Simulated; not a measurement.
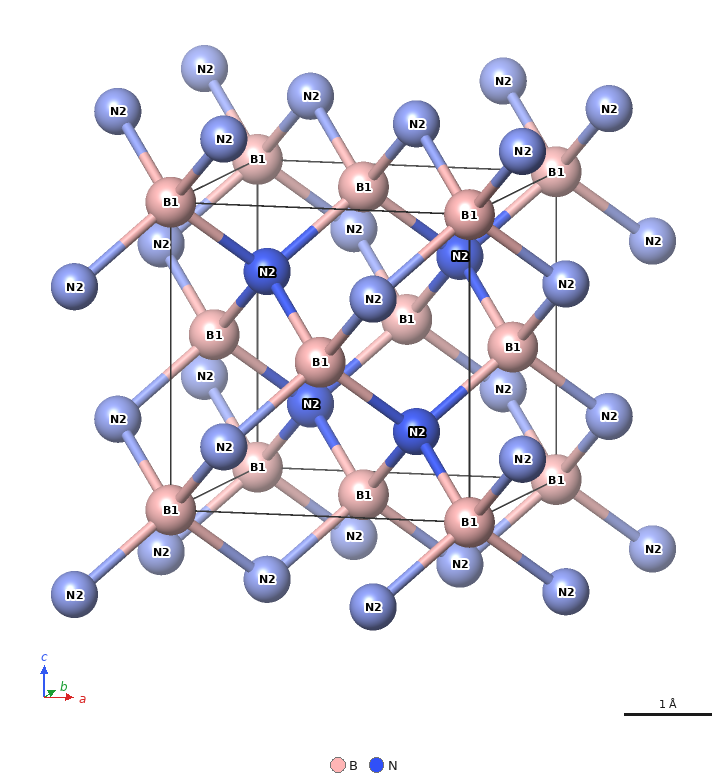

*The input geometry (ball-and-stick view of the cell 4 times as large as that of the calculation, set on its symmetry axes, seen slightly off an axis; neighbours outside the cell are drawn fainter; atoms are numbered from 1 in the order of the input). An atom can appear more than once, as a periodic image.*

# BN: band-structure calculation

System: BN (F-43m, 2 atoms in the cell).
Method: DFT, PBE, plane waves, PAW, no spin polarisation.

The structure was built on a prototype by a generator. The geometry comes from this level: r2SCAN. Figures and captions count atoms from 1; the log counts them from 0 in places.

Output
```
scf.n_extra_bands = 4 over 4 filled bands (N_el = 8.0): the run solves 8 bands
Engine: dft, aarch64-unknown-linux-gnu
Pseudopotentials: kind: paw
Pseudopotential: B, paw, valence charge 3, recommended cutoff 420 eV (normal), B.paw
Pseudopotential: N, paw, valence charge 5, recommended cutoff 420 eV (normal), N.paw
Functional definition: PBE
  parameter kappa = 0.804
  parameter beta = 0.06672455060314922
  exchange = pbe_x(kappa = kappa, mu = beta*pi^2/3)
  correlation = pbe_c(beta = beta)
Crystal: 2 atoms, lattice volume = 11.758 Å³
Basis set: ecut = 420 eV, 259 PW (Γ), exchange–correlation on 36×36×36 points (8 copies of the dense FFT grid, shifted against one another)
Bands: 8, of which v1, the nominal top of the filled ones, is band 4 counted from 1 (3 counted from 0)
Symmetry: 24 space group operations
Space group: F-43m (ITA 216), of the structure as read, at distance tolerance 2.3e-5 Å
k-points: 72 of 1728 (time reversal used)
Non-local potential: B, projectors of the file, l = 0: 2, l = 1: 2, l = 2: 1
Non-local potential: N, projectors of the file, l = 0: 2, l = 1: 2, l = 2: 1
PAW form: soft (Blöchl's): semilocal exchange-correlation on the pseudo side does not see the compensation charge
PAW one-centre angular grid: B, 110 points (default); XC on 64 Gauss nodes
PAW one-centre angular grid: N, 110 points (default); XC on 64 Gauss nodes
Initial density: superposition of atomic densities (neutral atoms: chi_scale 0, normalization atom), corrected by the library's trained network
Initial wavefunctions: pseudopotential atomic-orbital guess
Functional: x = pbe(κ = 0.804, μ = 0.2195149727645171), c = pbe(β = 0.06672455060314922)
SCF iter   1: F=—  HF=-542.273515 eV  |F-HF|=—  |Δ(HF+E_count)|=         —  Δρ=1.52e-3  dr2=1.28e-4  ethr=1.77e-3  ⟨swp⟩=4.9  Hψ=3744  notcnv=0
preconditioner: auto → none  [insulator: Δε(μ)=4.478 eV  Ē_g=20.075 eV  σ=0.020 eV  W_gap=1.00  n_scr=0 (ndim 8)  ℏωp=30.6 eV  f_vac=0.000  D(μ)=0.00/eV (n_scr^D=0)  ε∞_Penn≈3.3]
SCF iter   2: F=—  HF=-542.273665 eV  |F-HF|=—  |Δ(HF+E_count)|=   1.50e-4  Δρ=8.14e-4  dr2=2.16e-5  ethr=1.60e-6  ⟨swp⟩=2.0  Hψ=1438  notcnv=0
SCF iter   3: F=—  HF=-542.273718 eV  |F-HF|=—  |Δ(HF+E_count)|=   5.31e-5  Δρ=3.38e-4  dr2=5.25e-6  ethr=2.71e-7  ⟨swp⟩=2.4  Hψ=858  notcnv=0
iter 4 did not close the SCF: its close was put off for the readings that it lacked (scf_convergence_deferred on its scf_iter line)
SCF iter   4: F=-542.273731 eV  HF=-542.273731 eV  |F-HF|=1.79e-8  |Δ(HF+E_count)|=   1.29e-5  Δρ=2.43e-5  dr2=1.98e-8  ethr=6.56e-8  ⟨swp⟩=2.3  Hψ=834  notcnv=0
iter 5 did not close the SCF: its close was put off for the readings that it lacked (scf_convergence_deferred on its scf_iter line)
SCF iter   5: F=-542.273731 eV  HF=-542.273731 eV  |F-HF|=5.23e-9  |Δ(HF+E_count)|=   1.65e-8  Δρ=9.90e-6  dr2=2.87e-9  ethr=2.47e-10  ⟨swp⟩=1.7  Hψ=648  notcnv=0
SCF iter   6: F=-542.273731 eV  HF=-542.273731 eV  |F-HF|=1.22e-11  |Δ(HF+E_count)|=   5.82e-9  Δρ=1.07e-6  dr2=4.53e-11  ethr=3.58e-11  ⟨swp⟩=1.5  Hψ=1743  notcnv=0
SCF 1 converged in 6 iterations: F = -542.273731 eV  dr2 = 4.53e-11
  greatest PAW one-centre occupation: 0.787 electrons in one spin orbital (limit 2), on the N atom at site 1 (counted from 0), in its partial waves of l = 0
NSCF: frozen V_eff on 62 k-points
SCF converged after 6 iterations
Free energy (F): -542.273731 eV
Harris-Foulkes:  -542.273731 eV  (|F-HF|=1.22e-11)
Internal energy: -542.273731 eV  (E = F + TS)
E sigma→0 (E₀):  -542.273731 eV
Fermi energy:    13.489462 eV
--- Per-component energies (eV) ---
  E_band       = 26.836959
  E_kinetic    = 185.881485
  E_local      = -174.863959  (includes V_loc(G=0)·N_el)
  E_nonlocal   = 56.622452
  E_hartree    = 48.993332
  E_xc         = -93.512598
  E_vxc        = -116.317042  (∫ρ·V_xc dr)
  E_paw        = -206.478812  (= ΣΔE_a)
  E_vpaw       = -22.472729  (= ΣTr[D̂ρ^β])
  E_aug_tail   = 0.000104  (compensation charges beyond the density's cutoff)
  E_ewald      = -358.915733
  E_smearing   = -0.000000  (= −TS)
  E_closure    = 0.000000  (closes the sum)
  Σ components = -542.273731   (vs F -542.273731, Δ=0.00e0)
--- Forces (eV/Å), atoms counted from 1 ---
  atom   1  B      0.00000000    -0.00000000     0.00000000
  atom   2  N     -0.00000000     0.00000000     0.00000000
  max |Σ_I F_I| component: 5.46e-16 eV/Å
--- Stress (GPa, compression-positive) ---
        4.739766      -0.000000      -0.000000
       -0.000000       4.739766       0.000000
       -0.000000       0.000000       4.739766
  P = ⅓ Tr σ = 4.7398 GPa (47.398 kbar)
--- Band table (eV; the first three rows and the last of 72) ---
  k-point 0: bands = ["-9.0310", "11.2512", "11.2512", "11.2512", "20.1034", "20.1034", "20.1034", "21.6451"]
  k-point 1: bands = ["-8.8612", "10.3381", "11.0703", "11.0703", "20.3149", "20.3785", "20.3785", "22.2092"]
  k-point 2: bands = ["-8.3584", "8.2319", "10.6290", "10.6290", "20.6337", "21.0172", "21.0172", "23.5388"]
  k-point 71: bands = ["-3.1049", "3.6457", "4.2546", "4.7179", "20.8760", "24.6003", "25.7899", "25.9786"]
```

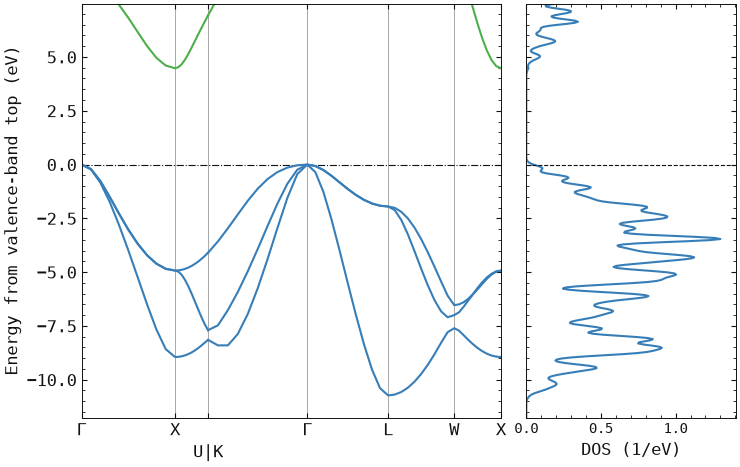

*Band structure along Γ–X–U|K–Γ–L–W–X and density of states (the curve is built from the levels of the k mesh with Gaussians 0.3 eV wide, which also blur the band edges), with energies from the valence-band top.*

There is a gap of 4.48 eV on this path, indirect, from Γ to X.

This output came from the following input.

The input
```yaml
crystal:
  lattice:
    - [0.0, 1.8048254656, 1.8048254656]
    - [1.8048254656, 0.0, 1.8048254656]
    - [1.8048254656, 1.8048254656, 0.0]
  atoms:
    - { symbol: B, position: [0.0, 0.0, 0.0] }
    - { symbol: "N", position: [0.25, 0.25, 0.25] }
kpoints:
  mp_grid: { grid: [12, 12, 12] }
  band_path:
    path:
      - [[0.0, 0.0, 0.0], [-0.5, -0.5, -2.743791457284e-34], [-0.375, -0.375, 0.25]]
      - [[-0.375, 1.037533148435e-17, 0.375], [0.0, 0.0, 0.0], [6.916887656234e-18, 6.916887656234e-18, 0.5], [-0.5, -0.25, 0.25], [-0.5, -0.5, -2.743791457284e-34]]
    npoints: 10
hamiltonian:
  xc: pbe
scf:
  occupations: { method: fermi_dirac, width: 0.02 }
  n_extra_bands: 4
output:
  forces: true
  stress: true
  eigenvalues: true
```

Run as:
```bash
dft run input.yaml --threads 2 --pin off --max-ram 2211MiB --backend cpu --events-out ev --progress --plain --runs-dir out
```

Summary

- outcome: converged
- space group (tolerance 0.01 Å): F-43m (216)
- electrons treated: 8
- free energy: −542.2737 eV
- Fermi energy: 13.489 eV
- gap on the k-point mesh: 4.48 eV
- pressure: 4.74 GPa
- largest force (length of the vector): under 0.001 eV/Å
- hardware: 2 threads of Arm Neoverse V1, 24 GiB of memory available, shared host
- wall time: 0.87 s (CPU time 1.6 s)
- peak memory: 0.23 GiB
